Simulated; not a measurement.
# Calculations on Si64C

## 1. Relaxation

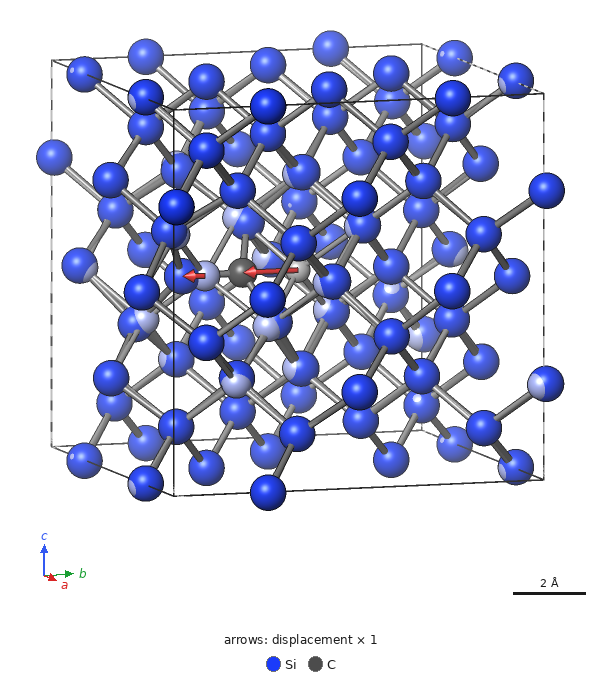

A relaxation of a defect cell of composition Si$_{64}$C (cell charge +1). The starting structure is drawn faded, the final one solid; red arrows show the displacements, at their true length.

Style: ball-and-stick. Shown: the cell of the calculation (origin shifted), slightly off an axis.

The calculation used DFT, PBEsol, PAW, plane waves. (plane-wave cutoff 420 eV; k-point mesh 1 × 1 × 1; mesh shifted by (0.25, 0.25, 0.25); collinear spin; atoms relaxed in a fixed cell; force threshold 0.03 eV/Å; at most 80 steps)

Question: What did the optimiser do to the structure, and how much energy did it gain?

Answer: The C atom moves most: 1.63 Å along −b. Largest moves by element: C 1.63 Å, Si 0.66 Å. The cell doesn't change. Near-neighbour distances that change, for instance: C–Si 2.337 → 3.657 Å, C–Si 2.351 → 3.648 Å, C–Si 2.735 → 1.774 Å, Si–Si 2.346 → 2.894 Å. New near contacts form: C–Si (2.74 → 1.77 Å). Bond angles that change, for instance: Si–Si–C 178.9° → 123.9°, Si–C–Si 110.6° → 146.2°, Si–Si–C 70.8° → 102.9°. Over 18 geometry steps the energy falls by 2.809 eV per cell of the calculation. Largest force component: 1.1 eV/Å at the start, 0.0065 eV/Å at the end.

Limits of the set-up: the cell is charged, on a uniform background, and energies carry no finite-size correction.

## 2. Relaxation

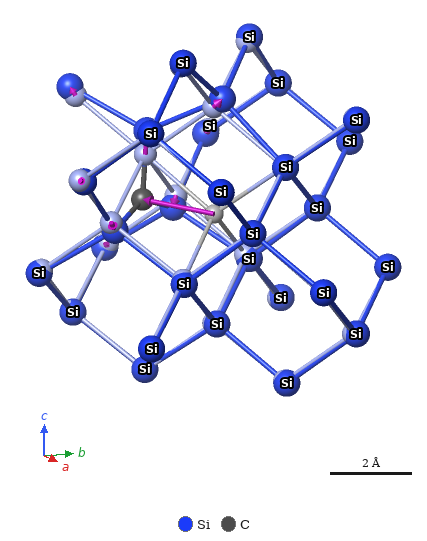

A relaxation of a defect cell of composition Si64C. The starting structure is drawn faded, the final one solid; purple arrows show the displacements, at their true length.

The picture is a ball-and-stick view of the atoms within 5.0 Å of the atom that moves most (axes of the cell of the calculation (origin shifted)), seen slightly off an axis.

All numbers below come from DFT, PBEsol, PAW, plane waves. Settings: plane-wave cutoff 420 eV; k-point mesh 1 × 1 × 1; mesh shifted by (0.25, 0.25, 0.25); no spin polarisation; atoms relaxed in a fixed cell; force threshold 0.03 eV/Å; at most 80 steps.

**Which element moves most?**

Carbon: up to 1.97 Å, against 0.60 Å for silicon.

**What did the optimiser do to the structure, and how much energy did it gain?**

The atom that moves furthest is the C atom (1.97 Å roughly along [−1 −1 0]). Largest moves by element: C 1.97 Å, Si 0.60 Å. The cell stays as it was. Some distances before and after: C–Si 2.351 → 4.066 Å, C–Si 2.334 → 3.268 Å, C–Si 2.735 → 1.806 Å, C–Si 2.713 → 1.806 Å. New near contacts form: C–Si (2.71 → 1.81 Å), C–Si (2.74 → 1.81 Å). Bond angles that change, for instance: Si–Si–C 178.5° → 110.3°, Si–Si–C 71.8° → 118.9°, Si–Si–Si 109.5° → 130.8°. The energy falls by 3.101 eV per cell of the calculation in 21 geometry steps. Largest force component: 1.3 eV/Å at the start, 0.024 eV/Å at the end.

## 3. Defect

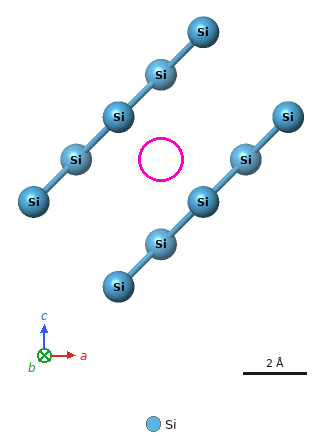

Perfect Si. The picture is a ball-and-stick view of the atoms within 5.4 Å of one point, in a slice 3.4 Å thick across the line of sight, seen along the b axis.

Level of theory: DFT, PBEsol, PAW, plane waves. (plane-wave cutoff 420 eV; k-point mesh 1 × 1 × 1; mesh shifted by (0.25, 0.25, 0.25); collinear spin) Fermi-Dirac smearing of 0.01 eV. A uniform background neutralises the charged cell. The axes drawn are those of the host's conventional cell.

An extra carbon atom is put between the host's atoms (an interstitial) at the ringed place, in charge state +1. The supercell has 64 sites, and the atoms are relaxed at the host's cell.

### How do the neighbours respond?

The C atom starts at a place that has, in the undisturbed host, about 10 Si at 2.35 to 2.72 Å around it and ends with 3 Si at 1.77 to 1.84 Å. Of the host's atoms, a silicon atom moves furthest from its site, by 0.72 Å. The C atom itself moves about 1.66 Å from where it was put, the exact value depending on how a shift of the host is counted. The cell's net moment is 1.00 μB.

The relaxed defect, seen from the same direction:

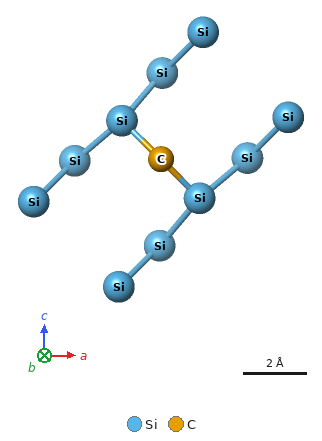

Limits of the set-up: the cell is charged, on a uniform background, and energies carry no finite-size correction.

## 4. Defect

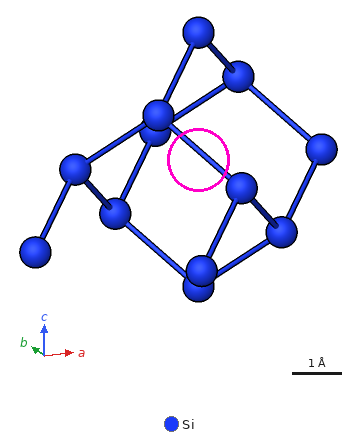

Perfect Si. The picture is a ball-and-stick view of the atoms within 3.8 Å of one point, seen slightly off an axis.

Level of theory: DFT, PBEsol, PAW, plane waves. Set-up: plane-wave cutoff 420 eV; k-point mesh 1 × 1 × 1; mesh shifted by (0.25, 0.25, 0.25); no spin polarisation. Fermi-Dirac smearing of 0.01 eV. The axes drawn are those of the host's conventional cell.

An extra carbon atom is put between the host's atoms (an interstitial) at the ringed place, in charge state 0. The supercell has 64 sites, and the atoms are relaxed at the host's cell.

Question: How do the neighbours respond?

Answer: The C atom starts at a place that has, in the undisturbed host, about 10 Si at 2.35 to 2.72 Å around it and ends with 3 Si at 1.75 to 1.81 Å. Of the host's atoms, a silicon atom moves furthest from its site, by 0.64 Å. The C atom itself moves about 2.00 Å from where it was put, the exact value depending on how a shift of the host is counted.

The relaxed defect, seen from the same direction:

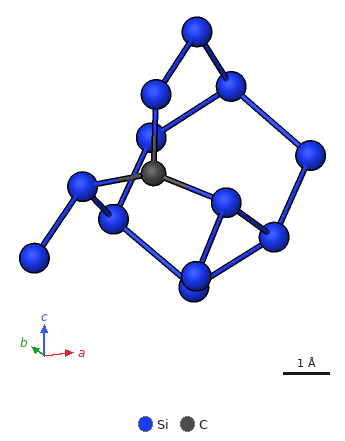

Of two timed runs behind this (PBEsol relaxation; inputs of 65 atoms), the shorter needed 3 min of wall time and the longer 5.5 min, on 7 threads of Arm Neoverse V2. Launch command: `dft run in.yaml --threads 7 --pin off --max-ram 26600MiB --runs-dir r --events-out ev --progress --plain`. The machines were shared, and the program was a development build.
